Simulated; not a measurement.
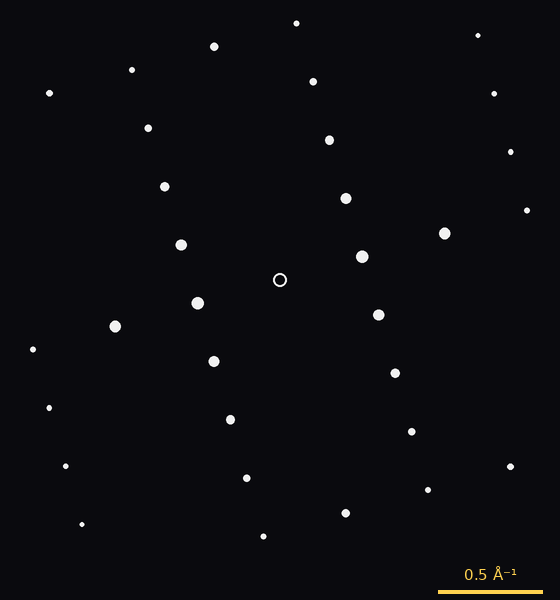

The pattern is a kinematic simulation for 80 kV electrons (no multiple scattering; isotropic B = 1 Å²).

Phase: Rh, space group Pm-3n (No. 223), a = 4.845 Å. Structure: the geometry relaxed with DFT, r2SCAN, plane waves (500 eV) with PAW, scalar-relativistic; the starting structure was generated, so it need not be a known form of this composition.

| atom | site | symmetry | x | y | z |
| --- | --- | --- | --- | --- | --- |
| Rh | 2a | m-3. | 0.0000 | 0.0000 | 0.0000 |
| Rh | 6c | -4m.2 | 0.2500 | 0.0000 | 0.5000 |

Q: Which low-index zone axis gives this pattern?

A: The spots form a rectangular net whose two shortest vectors correspond to d = 3.43 Å and 2.42 Å, 90.0° apart. They index as 1 -1 0 (itself too weak to see) and 0 0 2, so the zone axis is ±[110] (or an equivalent direction of <110>).

Q: Which reflections of this zone are missing, and why?

A: A glide plane extinguishes reflections such as 1 -1 -1, 1 -1 1, 2 -2 -1; a screw axis and a glide plane both extinguish reflections such as 0 0 1, 0 0 3, 0 0 5; reflections such as 1 -1 0, 2 -2 0, 1 -1 -4 are allowed by the space group alone, but for these atoms absent or too weak to see.

Q: List the strongest reflections.

A: Strongest reflections with d > 0.80 Å, one of each family (|F|² from tabulated Gaussian fits of the electron scattering factors, times a small damping for the curvature of the Ewald sphere):

| hkl | d (Å) | I (strongest = 100) |
| --- | --- | --- |
| 0 0 2 | 2.422 | 100 |
| 0 0 4 | 1.211 | 81 |
| 1 -1 2 | 1.978 | 70 |
| 2 -2 2 | 1.399 | 31 |
| 4 -4 0 | 0.856 | 21 |
| 3 -3 2 | 1.033 | 12 |

The r2SCAN relaxation behind this (8 atoms in its input) needed 2.2 min on 2 threads (processor not recorded). The program was a development build.
